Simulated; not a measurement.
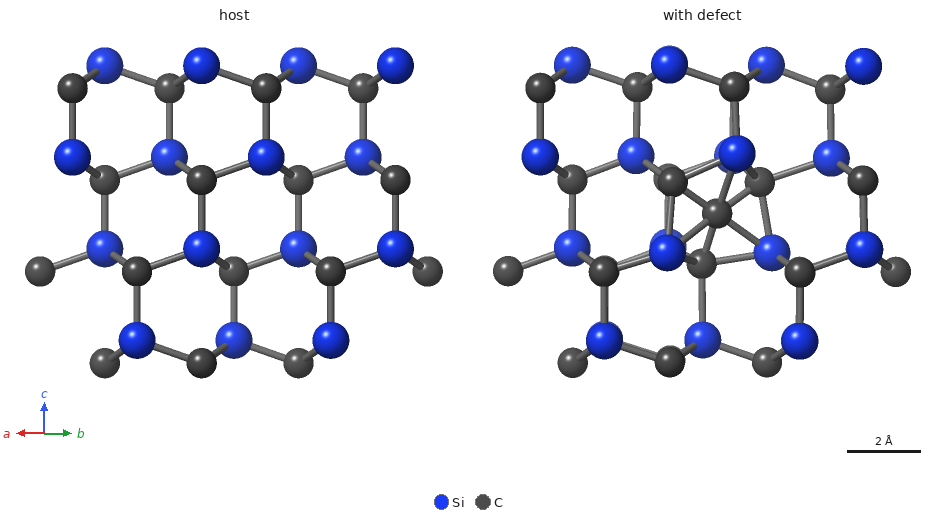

Left: perfect SiC. Right: the same region with one point defect, after relaxing the atoms in a supercell of 192 sites. Style: ball-and-stick. Shown: the atoms within 6.0 Å of one point, in a slice 4.2 Å thick across the line of sight, along [110].

The calculation used DFT, PBEsol, PAW, plane waves. Settings: plane-wave cutoff 420 eV; k-point mesh 1 × 1 × 1; mesh shifted by (0.25, 0.25, 0.25); no spin polarisation. Fermi-Dirac smearing of 0.01 eV. A uniform background neutralises the charged cell. The axes drawn are those of the host's conventional cell.

What kind of defect was made?

Answer. An extra carbon atom is put between the host's atoms (an interstitial).

The charge state of the cell is +2.

How does the lattice respond?

Answer. The C atom starts at a place that has, in the undisturbed host, about 4 C at 1.88 to 1.89 Å, 6 Si at 2.18 Å around it and ends with 3 C at 1.63 Å. Of the host's atoms, a carbon atom moves furthest from its site, by 0.21 Å. The C atom itself moves about 0.85 Å from where it was put, the exact value depending on how a shift of the host is counted.

Limits of the set-up: the cell is charged, on a uniform background, and energies carry no finite-size correction.

The PBEsol relaxation behind this (193 atoms in its input) took 30 s on one NVIDIA GB300 GPU, with 8 threads of Arm Neoverse V2. Command: `dft run in.yaml --threads 8 --pin off --max-ram 118750MiB --runs-dir r --events-out ev --progress --plain --backend cuda --devices 0,`. The machine was shared with other jobs. The program was a development build.
